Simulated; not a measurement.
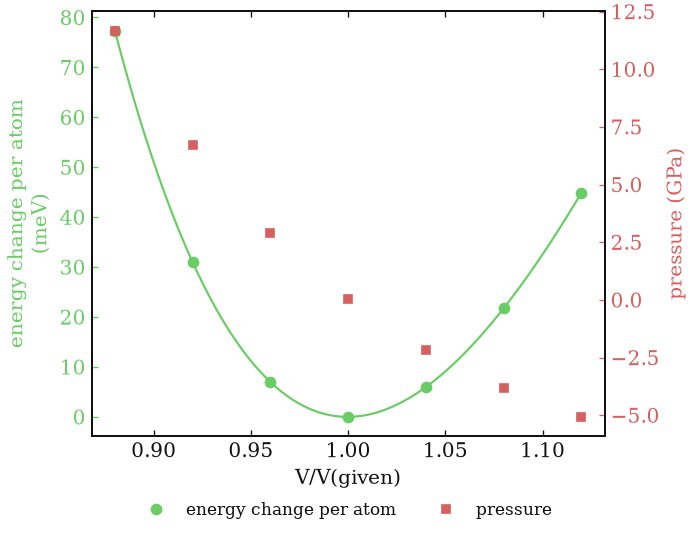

The plot gives the computed energy change per atom and pressure against V/V(given) for Cd, space group P6/mmm (No. 191).

Cell as given: a = 4.926 Å, b = 4.926 Å, c = 2.931 Å, α = 90.00°, β = 90.00°, γ = 120.00°; 3 atoms.

How it was computed, with an electronic-structure code: plane-wave DFT, scalar-relativistic PAW made under PBE with cores redone for the functional, no dispersion; the given relaxed cell is scaled uniformly, energy at zero smearing counts from the unscaled cell, pressure at the given Fermi-Dirac smearing is positive in compression. Level: LDA, no spin polarisation.

- wave cutoff: 420 eV
- smearing width: 0.1 eV
- k mesh: 8×8×12

V(given) is 20.53 Å³/atom.

The numbers behind the figure:

```csv
V/V(given),energy change per atom (meV),pressure (GPa)
0.88,77.39,11.68
0.92,30.99,6.71
0.96,6.98,2.91
1.00,0.00,0.02
1.04,5.97,-2.18
1.08,21.75,-3.84
1.12,44.92,-5.07
```

Run times: 7 timed runs behind this (inputs of 3 atoms) took 2.8 to 6.3 s of wall time each (median 3.5 s), on 2 threads (processor not recorded). The program was a development build.
